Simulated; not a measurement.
Consider Te$_{2}$AuI.

```cif
data_structure
_symmetry_space_group_name_H-M 'P 1'
_symmetry_Int_Tables_number 1
_cell_length_a 4.0570
_cell_length_b 4.7691
_cell_length_c 12.6429
_cell_angle_alpha 91.395
_cell_angle_beta 90.801
_cell_angle_gamma 90.925
_cell_volume 244.49
loop_
_atom_site_label
_atom_site_type_symbol
_atom_site_fract_x
_atom_site_fract_y
_atom_site_fract_z
_atom_site_occupancy
Te1 Te 0.52024 0.81521 0.07563 1
Te2 Te 0.48951 0.79531 0.42882 1
Te3 Te 0.49892 0.23270 0.91282 1
Te4 Te 0.47388 0.17628 0.58164 1
Au1 Au 0.00515 0.50211 0.00761 1
Au2 Au 0.97193 0.49446 0.49896 1
I1 I 0.00055 0.27557 0.24429 1
I2 I 0.99210 0.71905 0.74544 1
```

Space group P1; a generated structure, not necessarily the stable one; not relaxed (largest force 1.9 eV/Å); computed pressure about 4 GPa in this cell.

Method: DFT, PAW plane waves, PBE.

**What will maps of the electron localisation function show?**

Au–I (3.21 Å): the ELF is about 0.20 at the midpoint.

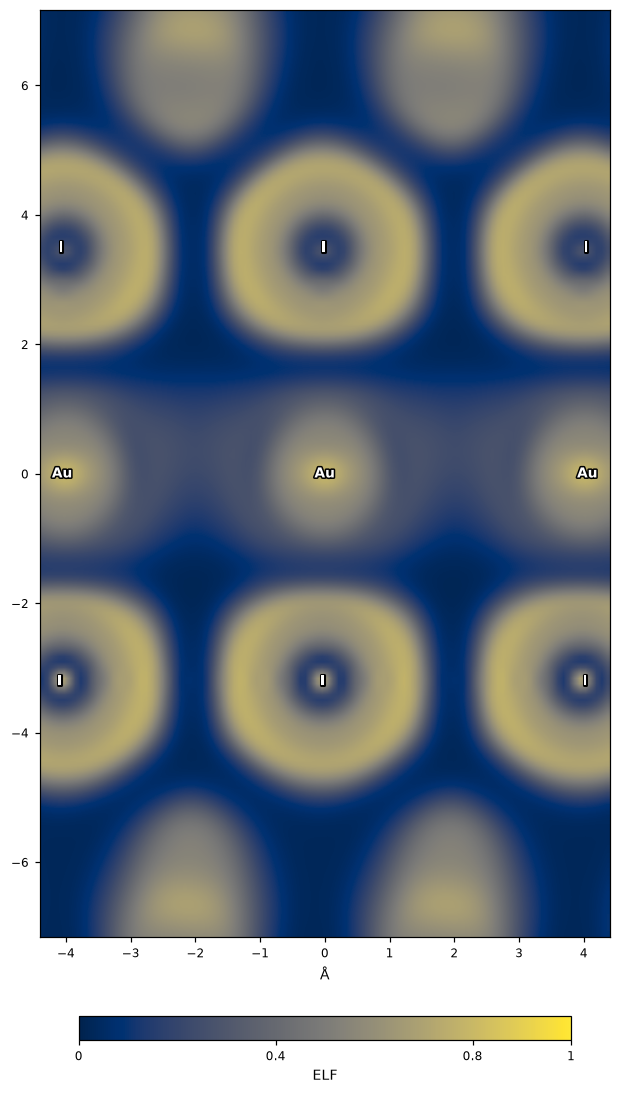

Computed electron localisation function on the (011) plane of the conventional cell. 

In a PAW calculation such maps are meaningful between the atoms, not at the nuclei.

Time and hardware: the run behind this (8 atoms in its input) took 1.8 min (wall time) on 2 threads (processor not recorded). The program was a development build.
